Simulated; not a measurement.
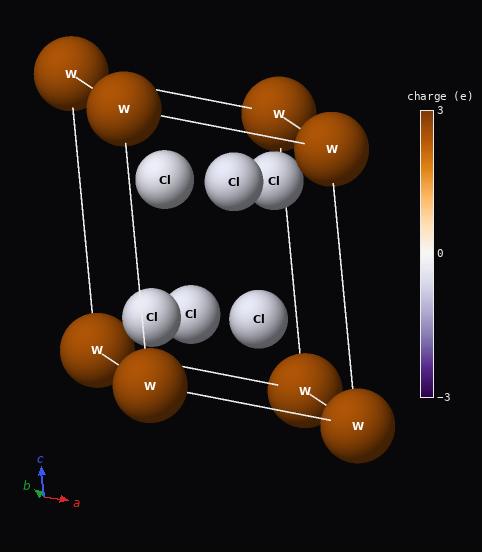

We look at a spheres-only model of the crystal slightly off an axis. The parallelepiped is the cell (the run's own, in a reduced setting). The atoms of this WCl₆ cell are coloured by their Bader charge.

Setup: DFT, PAW plane waves, r2SCAN; a kinetic-energy cutoff of 500 eV, k-points about 0.37 Å⁻¹ apart, Fermi-Dirac smearing of 0.1 eV, no spin polarisation.

### Summarise the charge transfer.

Most positive: W; most negative: Cl. Charges: about W +2.5 e; Cl -0.5 to -0.4 e.

The geometry is that of a known structure type with the cell strained and the atoms shaken on purpose, without relaxation. It was run through an electronic-structure code as a DFT input.

At this level of theory the cell isn't at rest (force components up to 1.5 eV/Å), so its distances can differ from those at equilibrium, the more so the softer the solid.

The run behind this (7 atoms in its input) needed 59 s on 2 threads (processor not recorded). The program was a development build.
